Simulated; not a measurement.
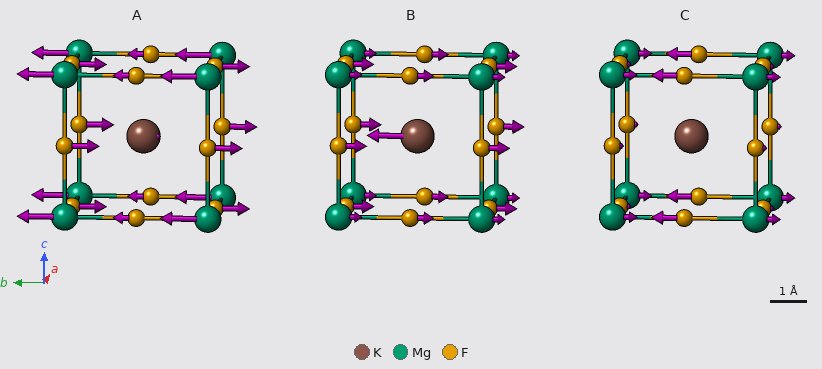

Three optical modes of a crystal of KMgF3 (a generated structure) at the zone centre, in no order (one member of each degenerate set). Displacements are drawn as purple arrows; their common scale and sign are arbitrary. Style: ball-and-stick. Shown: the cell of the calculation, from a free direction. Only the shorter bonds are drawn.

All numbers below come from an electronic-structure code, DFT PBE, scalar-relativistic, plane waves, PAW. Settings: plane-wave cutoff 420 eV; k-point mesh 6 × 6 × 6; occupations fixed; no spin polarisation.

Frequencies are those without the non-analytic (LO–TO) term.

Order them from the lowest to the highest frequency (imaginary ones first).

Answer. B (139 cm⁻¹), A (280 cm⁻¹), C (421 cm⁻¹). B, T₁u: All motion is along b; the kinetic energy is shared as K 67 %, F 28 %, Mg 5 %. A, T₁u: All motion is along b; the kinetic energy is shared as F 51 %, Mg 48 %, K 1 %. C, T₁u: The K atoms hardly move; all motion is along b; it stretches short F–Mg bonds (2.03 Å); the kinetic energy is shared as F 74 %, Mg 26 %.

Time and hardware: the PBE phonon run behind this took 8.4 min (wall time) on one thread of Arm Neoverse N1, with a peak memory of 0.79 GiB. Command: `dft run input.yaml --threads 1 --pin off --max-ram 2560MiB --backend cpu --events-out ev --progress --plain --runs-dir out`. The host was shared, and the program was a development build.
